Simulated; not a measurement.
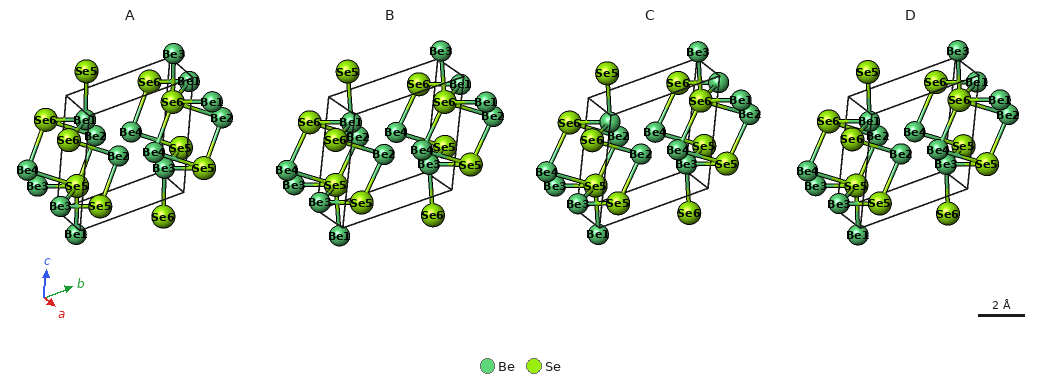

4 geometries from one relaxation of a crystal of Be2Se (a generated structure, set up in P-1) (coarse preliminary run), in shuffled order. A ball-and-stick model of the cell of the calculation, seen slightly off an axis.

Computed with an electronic-structure code, DFT PBE, scalar-relativistic, plane waves, PAW. Set-up: plane-wave cutoff 420 eV; k-point mesh 6 × 4 × 4; occupations gaussian; smearing width 0.1 eV; no spin polarisation; cell and atoms relaxed; force threshold 0.04 eV/Å; at most 70 steps.

Q: Order the frames from highest to lowest energy.

A: A, C, D, B. They are steps 0, 1, 2, 6, at +0.192 eV per cell of the calculation, +90.8 meV per cell of the calculation, +32.6 meV per cell of the calculation relative to the last. The largest moves relative to the cell, 0.27 Å, are those of Se5 and Se6. Se6 goes roughly along [3 1 0]. Largest moves by element: Se 0.27 Å, Be 0.19 Å. The drawn cell changes as follows: a 3.589 → 3.586 Å (−0.1 %), b 4.920 → 5.156 Å (+4.8 %), c 5.817 → 5.839 Å (+0.4 %), α 65.4° → 64.5°, β 75.6° → 72.1°, γ 74.0° → 69.7°; the volume changes by +1.3 %. Among the contacts that change: Be2–Se5 2.377 → 2.353 Å, Be1–Se6 2.234 → 2.256 Å, Be1–Se5 2.316 → 2.334 Å, Be2–Se6 2.415 → 2.408 Å. Among the angles between lasting bonds that change: Be1–Se6–Be4 123.3° → 112.4°, Be1–Se6–Be3 75.2° → 85.0°, Se5–Be1–Se6 104.8° → 95.0°. The space group, which depends on the tolerance, stays P-1 (No. 2). After 5 accepted moves (6 points after the start) the energy has fallen by 0.192 eV per cell of the calculation. Largest force component: 0.36 eV/Å at the start, 0.0042 eV/Å at the end. The pressure goes from 0.27 to 0.00 GPa. At 1 point the geometry stayed and the basis and grid were re-selected for the new cell (energy shift of 0.4 meV per cell of the calculation at most each time).

Timing: the PBE cell relaxation behind this (6 atoms in its input) took 49 s of wall time on one thread of AMD EPYC 7R43 (Zen 3), with a peak memory of 0.47 GiB. Launch command: `dft run input.yaml --threads 1 --pin off --max-ram 2560MiB --backend cpu --events-out ev --progress --plain --runs-dir out`. The host was shared, so the time is rough. The program was a development build.
